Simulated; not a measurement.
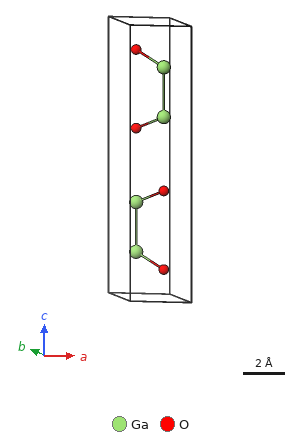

Normal modes of solid GaO (a generated structure), space group P6₃/mmc (No. 194), at the zone centre. Style: ball-and-stick. Shown: the cell of the calculation, slightly off an axis.

Theory: DFT PBE, scalar-relativistic, plane waves, PAW.

Input file:
```yaml
crystal:
  lattice:
    - [3.1046628422, 0.0, 0.0]
    - [-1.5523314211, 2.6887168915, 0.0]
    - [0.0, 0.0, 13.9146020461]
  atoms:
    - { symbol: Ga, position: [0.3333333333, 0.6666666667, 0.1599723229] }
    - { symbol: Ga, position: [0.6666666667, 0.3333333333, 0.6599723229] }
    - { symbol: Ga, position: [0.3333333333, 0.6666666667, 0.3400276771] }
    - { symbol: Ga, position: [0.6666666667, 0.3333333333, 0.8400276771] }
    - { symbol: O, position: [0.3333333333, 0.6666666667, 0.6076662275] }
    - { symbol: O, position: [0.6666666667, 0.3333333333, 0.1076662275] }
    - { symbol: O, position: [0.3333333333, 0.6666666667, 0.8923337725] }
    - { symbol: O, position: [0.6666666667, 0.3333333333, 0.3923337725] }
basis:
  ecutwfc: 420
kpoints:
  mp_grid: { grid: [12, 12, 2] }
hamiltonian:
  xc: pbe
scf:
  occupations: { method: fixed }
output:
  eigenvalues: true
phonons:
  method: dfpt
  dielectric: true
  rigid_motions: translations
  eigenvectors: true
```

Command:
```bash
dft run input.yaml --threads 2 --pin off --max-ram 6144MiB --backend cpu --events-out ev --progress --plain --runs-dir out
```

Frequencies are those without the non-analytic (LO–TO) term.

> Give the spectrum at this point.

The calculation's cell holds 8 atoms, so there are 21 optical modes, in 11 levels when close ones are counted together. No level is unstable.

| level | symmetry | frequency (cm⁻¹) | activity |
| --- | --- | --- | --- |
| 1 | B₁g | 19 | silent |
| 2 | E₂g | 22 | Raman-active |
| 3 | E₂u | 75 | silent |
| 4 | E₁g | 78 | Raman-active |
| 5 | B₂u | 196 | silent |
| 6 | A₁g | 198 | Raman-active |
| 7 | A₂u | 403 | infrared-active |
| 8 | 8-fold | 452 | not assigned |
| 9 | B₁g | 477 | silent |
| 10 | B₂u | 487 | silent |
| 11 | A₁g | 491 | Raman-active |

The modes drawn as arrows (one member of each degenerate set), 6 of the levels:

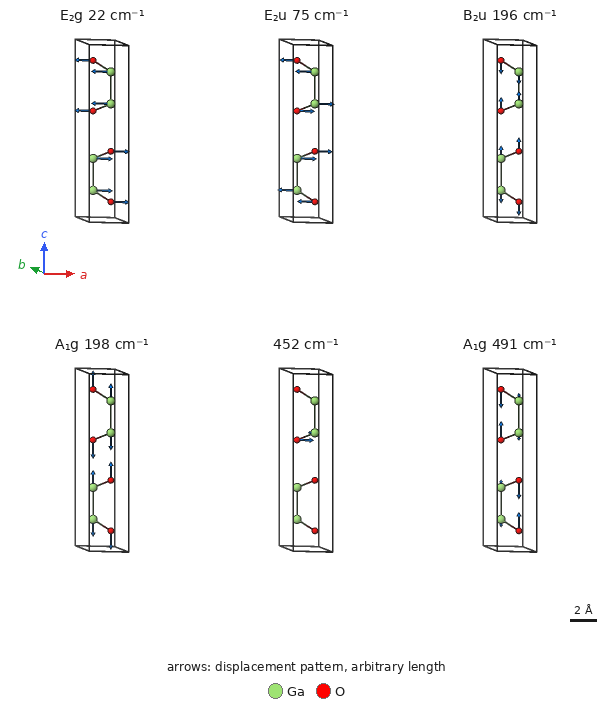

Limits of the set-up: without a dispersion correction the spacing of layers or molecules that only dispersion holds together is unreliable.

A run of the PBE phonon calculation behind this took 6.8 min (wall time) on 2 threads of Arm Neoverse V2, with a peak memory of 2.1 GiB. The host was shared, so the time is rough. The program was a development build.
